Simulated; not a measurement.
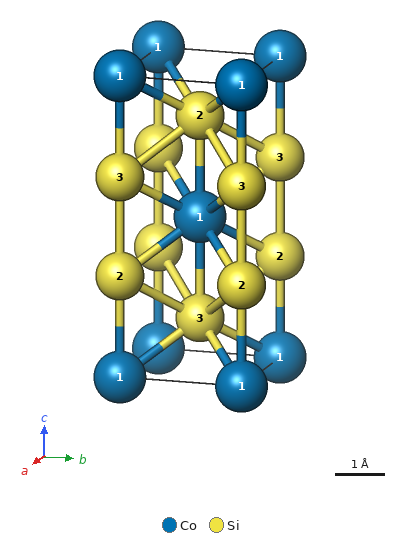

*The structure as given in the input (ball-and-stick view of the cell 2 times as large as that of the calculation, set on its symmetry axes, seen slightly off an axis; atoms are numbered from 1 in the order of the input).*

Near neighbours in the crystal (not all of them lie inside the picture): Co has 10 Si at 2.15 Å; Si has 5 Co at 2.15 Å and 5 Si at 2.11 to 2.17 Å.

## Run report: CoSi2, band-structure calculation

System: CoSi2 (3 atoms in the cell).
Method: DFT, PBE, PAW with the program's default frozen-core files, scalar-relativistic, no spin polarisation.

It belongs to a series of runs on one base structure; here: volume scaled by 0.62, PAW files. Figures and captions count atoms from 1; the log counts them from 0 in places.

## Input file
```yaml
crystal:
  lattice:
    - [-1.3207375311, 1.3207375311, 3.2081291449]
    - [1.3207375311, -1.3207375311, 3.2081291449]
    - [1.3207375311, 1.3207375311, -3.2081291449]
  atoms:
    - { symbol: Co, position: [0.0, 0.0, 0.0] }
    - { symbol: Si, position: [0.3355605163, 0.3355605163, 0.0] }
    - { symbol: Si, position: [-0.3355605163, -0.3355605163, 0.0] }
kpoints:
  mp_grid: { grid: [14, 14, 14] }
  band_path:
    path:
      - [0.0, 0.0, 0.0]
      - [0.0, 0.0, 0.5]
      - [0.25, 0.25, 0.25]
      - [0.0, 0.5, 0.0]
      - [0.0, 0.0, 0.0]
      - [0.5, 0.5, -0.5]
      - [0.2923710632, 0.7076289368, -0.2923710632]
      - [-0.2923710632, 0.2923710632, 0.2923710632]
      - [0.0, 0.0, 0.0]
    npoints: 8
scf:
  occupations: { method: fermi_dirac, width: 0.05 }
hamiltonian:
  xc: pbe
  pseudopotentials: { kind: paw }
output:
  forces: true
  stress: true
  eigenvalues: true
  populations: true
  dos: { projected: true, de: 0.2, e_range: [-14, 8] }
  write_density: true
  write_potential: true
  elf: true
  volumetric_format: npy
```

Run on 1 thread of Intel Xeon (Sapphire Rapids), 64 GiB of memory available, shared host.

Launch command:
```bash
dft run input.yaml --threads 1 --pin off --max-ram 3072MiB --backend cpu --events-out ev --progress --plain --runs-dir out
```

## Log
```
Engine: dft, x86_64-unknown-linux-gnu
Pseudopotentials: kind: paw
Pseudopotential: Co, paw, valence charge 17, recommended cutoff 420 eV (normal), Co.paw
Pseudopotential: Si, paw, valence charge 4, recommended cutoff 420 eV (normal), Si.paw
Functional definition: PBE
  parameter kappa = 0.804
  parameter beta = 0.06672455060314922
  exchange = pbe_x(kappa = kappa, mu = beta*pi^2/3)
  correlation = pbe_c(beta = beta)
Crystal: 3 atoms, lattice volume = 22.384 Å³
Basis set: ecut = 420 eV, 447 PW (Γ), exchange–correlation on 50×50×50 points (8 copies of the dense FFT grid, shifted against one another)
Bands: 17, of which v1, the nominal top of the filled ones, is band 13 counted from 1 (12 counted from 0)
Symmetry: 16 space group operations
Space group: I4/mmm (ITA 139), of the structure as read, at distance tolerance 2.8e-5 Å
k-points: 244 of 2744
Non-local potential: Co, projectors of the file, l = 0: 3, l = 1: 2, l = 2: 3, l = 3: 1
Non-local potential: Si, projectors of the file, l = 0: 2, l = 1: 2, l = 2: 2
PAW form: soft (Blöchl's): semilocal exchange-correlation on the pseudo side does not see the compensation charge
PAW one-centre angular grid: Co, 590 points (default); XC on 64 Gauss nodes
PAW one-centre angular grid: Si, 110 points (default); XC on 64 Gauss nodes
Initial density: superposition of atomic densities (neutral atoms: chi_scale 0, normalization atom), corrected by the library's trained network
Initial wavefunctions: pseudopotential atomic-orbital guess
Functional: x = pbe(κ = 0.804, μ = 0.2195149727645171), c = pbe(β = 0.06672455060314922)
SCF iter   1: F=—  HF=-6391.638892 eV  |F-HF|=—  |Δ(HF+E_count)|=         —  Δρ=2.33e-2  dr2=5.77e-2  ethr=1.77e-3  ⟨swp⟩=6.5  Hψ=23610  notcnv=0
preconditioner: auto → Kerker (q_TF=auto, 2.779 Å⁻¹)  [metal: Δε(μ)=0.011 eV  Ē_g=11.277 eV  σ=0.050 eV  W_gap=0.06  n_scr=10 (ndim 8)  ℏωp=32.4 eV  f_vac=0.001  D(μ)=1.14/eV (n_scr^D=10)]
SCF iter   2: F=—  HF=-6391.619041 eV  |F-HF|=—  |Δ(HF+E_count)|=   1.99e-2  Δρ=1.20e-2  dr2=2.07e-2  ethr=2.31e-4  ⟨swp⟩=2.1  Hψ=6981  notcnv=0  defer=1
SCF iter   3: F=—  HF=-6391.610665 eV  |F-HF|=—  |Δ(HF+E_count)|=   8.38e-3  Δρ=1.84e-3  dr2=7.70e-4  ethr=8.28e-5  ⟨swp⟩=2.2  Hψ=5485  notcnv=0  defer=1
SCF iter   4: F=—  HF=-6391.610474 eV  |F-HF|=—  |Δ(HF+E_count)|=   1.91e-4  Δρ=5.99e-4  dr2=4.34e-5  ethr=3.08e-6  ⟨swp⟩=2.2  Hψ=6152  notcnv=0  defer=1
SCF iter   5: F=—  HF=-6391.610455 eV  |F-HF|=—  |Δ(HF+E_count)|=   1.93e-5  Δρ=2.52e-4  dr2=7.10e-6  ethr=1.74e-7  ⟨swp⟩=2.2  Hψ=6813  notcnv=0  defer=1
SCF iter   6: F=—  HF=-6391.610454 eV  |F-HF|=—  |Δ(HF+E_count)|=   1.08e-6  Δρ=2.29e-5  dr2=5.29e-8  ethr=4.00e-10  ⟨swp⟩=8.0  Hψ=30209  notcnv=0
SCF iter   7: F=-6391.610454 eV  HF=-6391.610454 eV  |F-HF|=3.07e-8  |Δ(HF+E_count)|=   6.79e-8  Δρ=1.80e-5  dr2=4.40e-8  ethr=2.12e-10  ⟨swp⟩=8.0  Hψ=23999  notcnv=0
SCF 1 converged in 7 iterations: F = -6391.610454 eV  dr2 = 4.40e-8
  greatest PAW one-centre occupation: 1.002 electrons in one spin orbital (limit 2), on the Co atom at site 0 (counted from 0), in its partial waves of l = 1
```

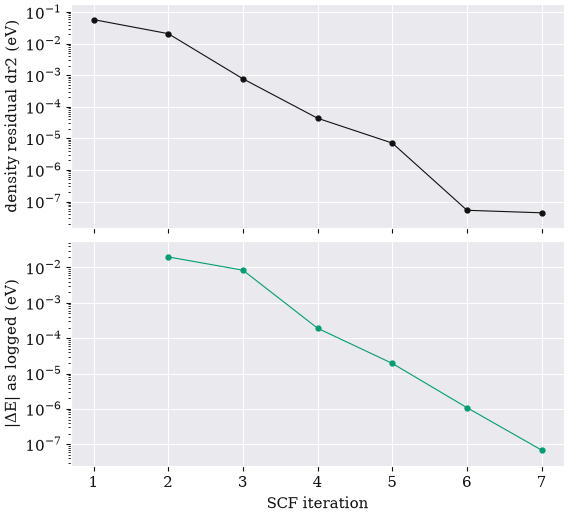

*Convergence of the self-consistent field: density residual dr2 and size of the energy change against the SCF iteration.*

The residual falls at every step.

```
NSCF: frozen V_eff on 65 k-points
SCF converged after 7 iterations
Free energy (F): -6391.610454 eV
Harris-Foulkes:  -6391.610454 eV  (|F-HF|=3.07e-8)
Internal energy: -6391.600995 eV  (E = F + TS)
E sigma→0 (E₀):  -6391.605724 eV
Entropy (-TS):   -0.009459 eV (-3.153 meV/atom)
Fermi energy:    25.696557 eV
--- Per-component energies (eV) ---
  E_band       = -35.183851
  E_kinetic    = 593.225242
  E_local      = -3369.788848  (includes V_loc(G=0)·N_el)
  E_nonlocal   = 524.327914
  E_hartree    = 1528.843933
  E_xc         = -290.044069
  E_vxc        = -326.092895  (∫ρ·V_xc dr)
  E_paw        = -2553.146630  (= ΣΔE_a)
  E_vpaw       = -514.558295  (= ΣTr[D̂ρ^β])
  E_aug_tail   = 0.000049  (compensation charges beyond the density's cutoff)
  E_ewald      = -2825.018587
  E_smearing   = -0.009459  (= −TS)
  E_closure    = -0.000000  (closes the sum)
  Σ components = -6391.610454   (vs F -6391.610454, Δ=0.00e0)
--- Forces (eV/Å), atoms counted from 1 ---
  atom   1  Co     0.00000000     0.00000000     0.00000000
  atom   2  Si     0.00000000    -0.00000000    -0.00023763
  atom   3  Si     0.00000000     0.00000000     0.00023763
  max |Σ_I F_I| component: 5.42e-20 eV/Å
--- Stress (GPa, compression-positive) ---
      229.452088       0.000000       0.000000
        0.000000     229.452088       0.000000
        0.000000       0.000000     229.470837
  P = ⅓ Tr σ = 229.4583 GPa (2294.583 kbar)
--- Band table (eV; the first three rows and the last of 244) ---
  k-point 0: bands = ["-71.0435", "-34.5917", "-34.3761", "-34.3761", "5.6221", "15.5792", "19.3532", "20.1841", "20.2660", "20.2660", "22.1959", "25.9967", "26.5712", "29.1295", "29.1295", "29.1449", "29.1449"]
  k-point 1: bands = ["-71.0425", "-34.5905", "-34.3819", "-34.3814", "5.8409", "15.7452", "19.3548", "19.6718", "19.7726", "20.8074", "21.9169", "25.8329", "26.2322", "28.5331", "28.7979", "29.0948", "30.3261"]
  k-point 2: bands = ["-71.0396", "-34.5873", "-34.3980", "-34.3963", "6.4889", "16.1950", "18.6481", "19.2381", "19.3770", "21.1372", "21.2360", "25.5751", "25.8500", "27.7208", "27.9403", "28.9697", "32.9229"]
  k-point 243: bands = ["-71.0431", "-34.5989", "-34.3762", "-34.3762", "8.2885", "10.2157", "18.5863", "19.9374", "21.5784", "21.5784", "22.2945", "24.2604", "24.2604", "28.7244", "31.7316", "34.9087", "35.6507"]
--- Löwdin populations: 3 sites ---
  site symbol       q [e]
     0     Co     16.7206
     1     Si      3.9395
     2     Si      3.9395
  spilling = 0.016011 (of n_electrons = 25.000000)
```

## File dos.tsv
```
# E-E_F[eV]	g_bin_mean(E)[states/eV]	N(E)
# format = dft-dos/2
# fermi_ev = 25.696557
# fermi_mp_grid = 14 14 14
# fermi_mp_shift = 0 0 0
# tetrahedron_fermi_ev = 25.718827
# g_bin_mean(E): the states in a bin one row spacing wide, centred on E, divided by that spacing. States that the method places at a single energy (under output.dos.method: tetrahedron, those of a tetrahedron whose four corners have one energy) are counted whole in the row whose bin holds that energy (on the edge of two bins, in the lower row). The sum of g_bin_mean over a run of rows, times the row spacing, is the number of states from half a spacing under the first of them to half a spacing over the last (a plain sum, not the trapezoid rule).
-14.000000	3.843995e-1	9.760290e0
-13.800000	3.978813e-1	9.837933e0
-13.600000	5.040082e-1	9.922942e0
-13.400000	6.016699e-1	1.003834e1
-13.200000	6.209022e-1	1.016147e1
-13.000000	6.410641e-1	1.028749e1
-12.800000	6.433113e-1	1.041632e1
-12.600000	6.400230e-1	1.054460e1
-12.400000	6.503359e-1	1.067264e1
-12.200000	6.661139e-1	1.080697e1
-12.000000	5.794944e-1	1.093224e1
-11.800000	5.415197e-1	1.104140e1
-11.600000	5.892862e-1	1.115379e1
-11.400000	6.094755e-1	1.127483e1
-11.200000	6.452102e-1	1.139809e1
-11.000000	6.962641e-1	1.153419e1
-10.800000	6.477880e-1	1.167006e1
-10.600000	6.761110e-1	1.179543e1
-10.400000	9.514231e-1	1.196274e1
-10.200000	1.064574e0	1.216309e1
-10.000000	1.009600e0	1.237631e1
-9.800000	9.438752e-1	1.256946e1
-9.600000	9.109882e-1	1.275384e1
-9.400000	9.000909e-1	1.293677e1
-9.200000	7.991615e-1	1.310758e1
-9.000000	7.457885e-1	1.325806e1
-8.800000	8.938690e-1	1.342602e1
-8.600000	4.043043e-1	1.356228e1
-8.400000	3.152025e-1	1.362396e1
-8.200000	3.699741e-1	1.369201e1
-8.000000	5.144544e-1	1.377484e1
-7.800000	6.554184e-1	1.389674e1
-7.600000	7.629286e-1	1.403712e1
-7.400000	9.338823e-1	1.420581e1
-7.200000	1.229390e0	1.442025e1
-7.000000	1.215588e0	1.467409e1
-6.800000	1.252696e0	1.491207e1
-6.600000	1.360722e0	1.519583e1
-6.400000	1.362805e0	1.542773e1
-6.200000	2.081692e0	1.578540e1
-6.000000	2.649469e0	1.625598e1
-5.800000	4.738076e0	1.691535e1
-5.600000	3.941017e0	1.793673e1
-5.400000	4.151506e0	1.874697e1
-5.200000	2.474977e0	1.934550e1
-5.000000	2.457312e0	1.986349e1
-4.800000	2.090232e0	2.028502e1
-4.600000	2.427802e0	2.075650e1
-4.400000	2.305063e0	2.121956e1
-4.200000	1.827729e0	2.165909e1
-4.000000	4.196238e-1	2.186778e1
-3.800000	2.655405e-1	2.192924e1
-3.600000	2.158948e-1	2.198031e1
-3.400000	1.304487e-2	2.200000e1
-3.200000	0.000000e0	2.200000e1
-3.000000	0.000000e0	2.200000e1
-2.800000	4.296013e-2	2.200000e1
-2.600000	5.583258e-1	2.204837e1
-2.400000	9.441905e-1	2.220621e1
-2.200000	1.452794e0	2.243359e1
-2.000000	2.487838e0	2.284985e1
-1.800000	1.287639e0	2.324499e1
-1.600000	7.765239e-1	2.343919e1
-1.400000	6.371027e-1	2.357052e1
-1.200000	7.281543e-1	2.370734e1
-1.000000	9.137322e-1	2.386717e1
-0.800000	1.222283e0	2.408417e1
-0.600000	1.035703e0	2.431646e1
-0.400000	1.050760e0	2.452194e1
-0.200000	1.116118e0	2.473369e1
0.000000	1.188004e0	2.497502e1
0.200000	1.255868e0	2.520965e1
0.400000	1.372163e0	2.547710e1
0.600000	1.428095e0	2.575357e1
0.800000	1.526549e0	2.604854e1
1.000000	1.667950e0	2.636600e1
1.200000	1.051154e0	2.665548e1
1.400000	8.464996e-1	2.683400e1
1.600000	8.494758e-1	2.700264e1
1.800000	9.139642e-1	2.717603e1
2.000000	1.302181e0	2.738608e1
2.200000	1.543619e0	2.769354e1
2.400000	1.255588e0	2.796855e1
2.600000	1.201503e0	2.821126e1
2.800000	1.231076e0	2.845520e1
3.000000	1.223699e0	2.869775e1
3.200000	1.166013e0	2.894187e1
3.400000	1.101152e0	2.916637e1
3.600000	1.022746e0	2.938041e1
3.800000	9.275906e-1	2.957522e1
4.000000	8.542032e-1	2.975290e1
4.200000	8.061571e-1	2.991824e1
4.400000	7.745424e-1	3.007607e1
4.600000	7.694967e-1	3.022939e1
4.800000	7.898179e-1	3.038495e1
5.000000	8.199220e-1	3.054591e1
5.200000	8.519540e-1	3.071277e1
5.400000	9.037959e-1	3.088723e1
5.600000	9.700337e-1	3.107608e1
5.800000	1.029981e0	3.127387e1
6.000000	1.098920e0	3.148764e1
6.200000	1.055186e0	3.170729e1
6.400000	9.619569e-1	3.190865e1
6.600000	9.104671e-1	3.209496e1
6.800000	8.517146e-1	3.227135e1
7.000000	8.351394e-1	3.243896e1
7.200000	8.142190e-1	3.260543e1
7.400000	7.454475e-1	3.276255e1
7.600000	6.883575e-1	3.290345e1
7.800000	6.863882e-1	3.304021e1
8.000000	7.708990e-1	3.318501e1
8.200000	7.971334e-1	3.334424e1
```

## File populations.tsv
```
# site	symbol	l	j	q
# orbitals = lowdin
# n_electrons = 25.000000
# spilling = 0.016011
0	Co	0_3S	-	1.941722
0	Co	0_4S	-	0.471582
0	Co	1_3P	-	5.991124
0	Co	2_3D	-	8.316221
1	Si	0_3S	-	1.006352
1	Si	1_3P	-	2.933182
2	Si	0_3S	-	1.006352
2	Si	1_3P	-	2.933182
```

## File v_z.tsv
```
# z_ang	v_es[eV]	v_tot[eV]
# format = dft-planar-average/11
# xc	pbe
# density_cutoff_ev	1680
# datasets	Co=:simpson_from_first_knot:soft	Si=:simpson_from_first_knot:soft
# lattice	-1.320737531	1.320737531	3.208129145
# lattice	1.320737531	-1.320737531	3.208129145
# lattice	1.320737531	1.320737531	-3.208129145
# sites	3
# site	27	0.000000000	0.000000000	0.000000000
# site	14	0.000000000	0.000000000	2.153042944
# site	14	0.000000000	0.000000000	-2.153042944
0.000000	-4.325173e0	-2.095463e1
0.148490	-4.021505e0	-2.057790e1
0.296980	-3.124216e0	-1.946744e1
0.445470	-1.674236e0	-1.767757e1
0.593960	2.622769e-1	-1.529009e1
0.742450	2.595737e0	-1.242111e1
0.890940	5.214037e0	-9.237824e0
1.039430	7.977724e0	-5.961103e0
1.187919	1.071267e1	-2.833812e0
1.336409	1.320868e1	-7.783992e-2
1.484899	1.524694e1	2.129709e0
1.633389	1.665074e1	3.653483e0
1.781879	1.734298e1	4.416538e0
1.930369	1.734298e1	4.416538e0
2.078859	1.665074e1	3.653483e0
2.227349	1.524694e1	2.129709e0
2.375839	1.320868e1	-7.783992e-2
2.524329	1.071267e1	-2.833812e0
2.672819	7.977724e0	-5.961103e0
2.821309	5.214037e0	-9.237824e0
2.969799	2.595737e0	-1.242111e1
3.118289	2.622769e-1	-1.529009e1
3.266779	-1.674236e0	-1.767757e1
3.415268	-3.124216e0	-1.946744e1
3.563758	-4.021505e0	-2.057790e1
```

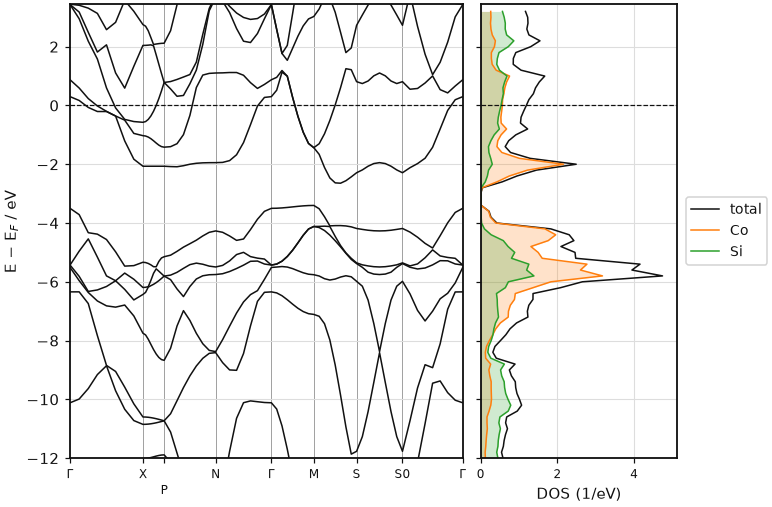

*Band structure along Γ–X–P–N–Γ–M–S–S0–Γ and density of states (projected on Löwdin-orthogonalised atomic shells), with energies from the Fermi level.*

Bands cross the Fermi level: a metal at this level of theory.

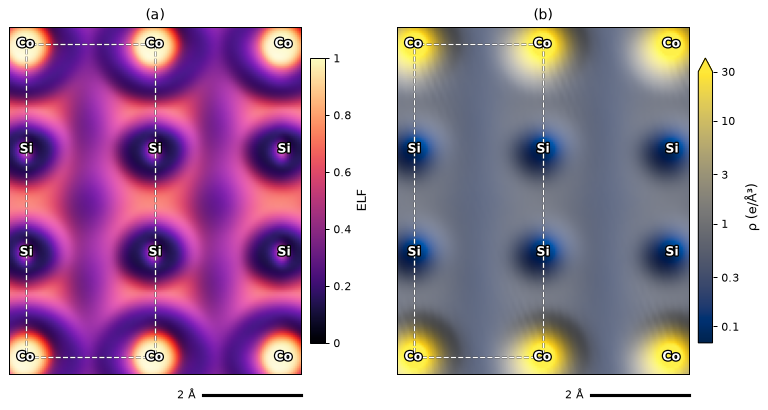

*(a) electron localisation function; (b) valence charge density (pseudo) on the (010) plane of the conventional cell.*

The section cuts through Co and Si sites. Si–Si (2.11 Å): ρ at the midpoint is about 0.66 e/Å³, a local maximum along the line; the ELF peaks at about 0.70 between the atoms. Co–Si (2.15 Å): ρ is about 0.67 e/Å³ halfway; the ELF is about 0.40 at the midpoint. Away from the nuclei the density in this plane falls to 0.4 e/Å³ at its lowest. The strong features right at Co lie inside the PAW spheres (semicore, d or f shells) and say nothing about bonding. The fields are those of the smooth PAW valence density.

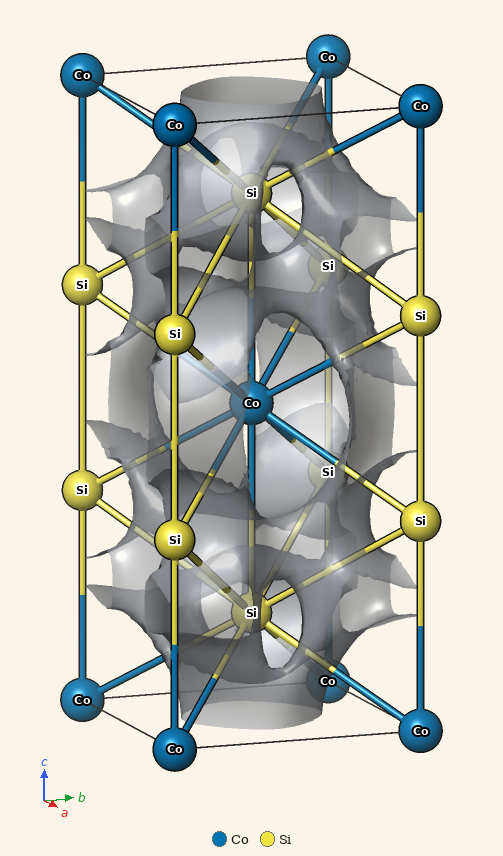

*Isosurface of the ELF at 0.5 (grey), seen slightly off an axis. Core shells and regions of very low density are left out. Sticks mark near contacts. The outline is the cell set on symmetry axes.*

Values along the shortest contacts: Si–Si (2.11 Å): the ELF peaks at about 0.70 between the atoms. Co–Si (2.15 Å): the ELF is about 0.40 at the midpoint.

## Results in brief

- outcome: converged
- space group (tolerance 0.01 Å): I4/mmm (139)
- electrons treated: 25
- free energy: −6391.6105 eV
- Fermi energy: 25.697 eV
- pressure: 229.46 GPa
- electronic character: metal
- largest force (length of the vector): under 0.001 eV/Å
- wall time: 7.3 s
- peak memory: 0.41 GiB

The run has no spin polarisation, so a magnetic state may lie lower. The cell is under a pressure of 229 GPa at this level, so it is not at its equilibrium volume.
